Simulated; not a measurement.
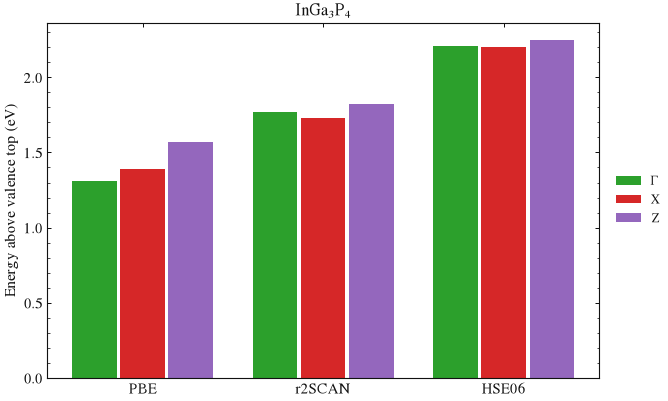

Lowest conduction level at each named k point, counted from the valence-band top at Γ, by several methods on one cell of InGa3P4 (ordered alloy on zincblende lattice), space group P-4m2 (No. 115), 8 atoms in the cell, relaxed with r2SCAN; a = 3.927 Å, c = 11.177 Å (tetragonal axes). All runs are without spin-orbit coupling and carry no moments.

| method | program | Γ (eV) | X (eV) | Z (eV) |
| --- | --- | --- | --- | --- |
| PBE | unnamed code | 1.31 | 1.39 | 1.57 |
| r2SCAN | unnamed code | 1.77 | 1.73 | 1.82 |
| HSE06 | unnamed code | 2.21 | 2.20 | 2.25 |

Question: Estimate the PBE0 values. It was run as: PBE0, built-in PAW set, 4×4×2 k mesh, 420 eV cutoff, fixed occupations.

Answer: PBE0 keeps the long-range exact exchange that HSE06 screens off, so it lies above HSE06, here by 0.65 eV at Γ. PBE0 gives 2.86 eV at Γ, 2.86 eV at X and 2.93 eV at Z, which is +1.55 eV from PBE at Γ.

Question: Does PBE0 shift these levels rigidly from PBE?

Answer: The shifts are +1.55 eV at Γ, +1.47 eV at X and +1.36 eV at Z, and at points that aren't plotted +1.54 eV (R), +1.30 eV (M) and +1.36 eV (A): over the named points that both runs hold, a spread of 0.25 eV on a mean of 1.43 eV, so one shift describes them only roughly.

Question: How do the methods rank at Γ?

Answer: From low to high: PBE 1.31, r2SCAN 1.77, HSE06 2.21, PBE0 2.86 eV.

Settings. PBE: built-in PAW set, 6×6×2 k mesh, 420 eV cutoff, Fermi-Dirac smearing of 0.02 eV. r2SCAN: built-in PAW set, 6×6×2 k mesh, 500 eV cutoff, fixed occupations. HSE06: built-in PAW set, 4×4×2 k mesh, 420 eV cutoff, fixed occupations.

Spin-orbit coupling is left out, which matters for In. The cell was built by a generator and needn't be a form met in nature. r2SCAN, HSE06 and PBE0: the PAW data sets were made with another functional. LDA, GGA and most meta-GGA functionals understate gaps. HSE06 and PBE0: the k mesh is thin for exact exchange.

Wall times with 8 atoms in the input: r2SCAN single point, 11 s; PBE band structure, 11 s; PBE0 single point, 2.1 min; HSE06 single point, 2.3 min. They ran on 4 threads of Intel Xeon Platinum 8259CL (Skylake/Cascade Lake). Launch command: `dft run input.yaml --threads 4 --pin off --max-ram 6451MiB --backend cpu --events-out ev --progress --plain --runs-dir out`. The times give a sense of scale, and aren't a controlled comparison. The hosts were shared with other jobs. The program was a development build.
